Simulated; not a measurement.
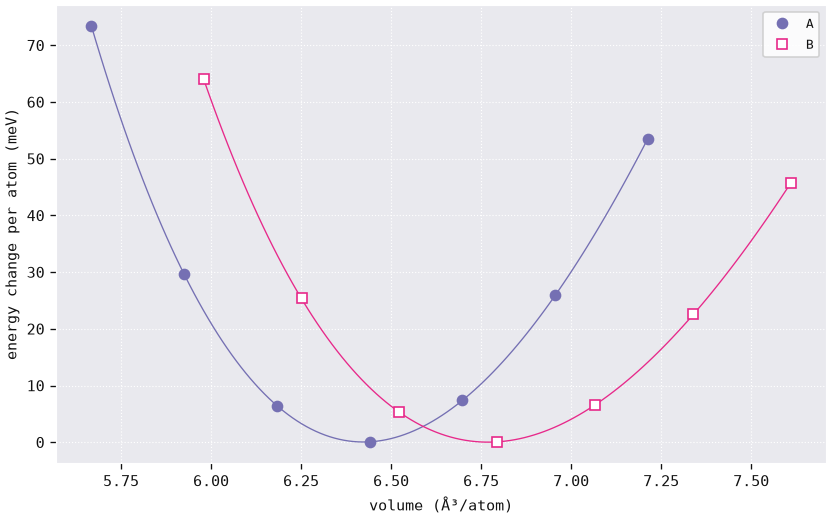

The figure compares two calculations of the energy against volume, each curve from its own zero. The first is for C, space group Im-3m (No. 229).

The cell holds 1 atom.

Calculation: plane-wave DFT, scalar-relativistic PAW made under PBE with cores redone for the functional, no dispersion; the given relaxed cell is scaled uniformly, energy at zero smearing counts from the unscaled cell, pressure at the given Fermi-Dirac smearing is positive in compression. Level: revPBE, no spin polarisation.

wave cutoff 420 eV; smearing width 0.1 eV; k mesh 21×21×21.

In the second, the level changes from revPBE to PBEsol, each curve being scaled from that level's own relaxed cell.

Q: Which of A and B is the second calculation, and what did the change do?

A: A. The equilibrium volume falls from 6.77 to 6.42 Å³/atom (−5.2 %) and the bulk modulus rises from 175 to 215 GPa (+23 %).

V0 and the bulk modulus come from third-order Birch–Murnaghan fits.

Wall time of the runs: revPBE equation of state (7 runs), 0.7 to 0.98 s each; PBEsol equation of state (7 runs), 0.69 to 0.96 s each. They ran on 2 threads (processor not recorded). The times give a sense of scale, and aren't a controlled comparison. The program was a development build.
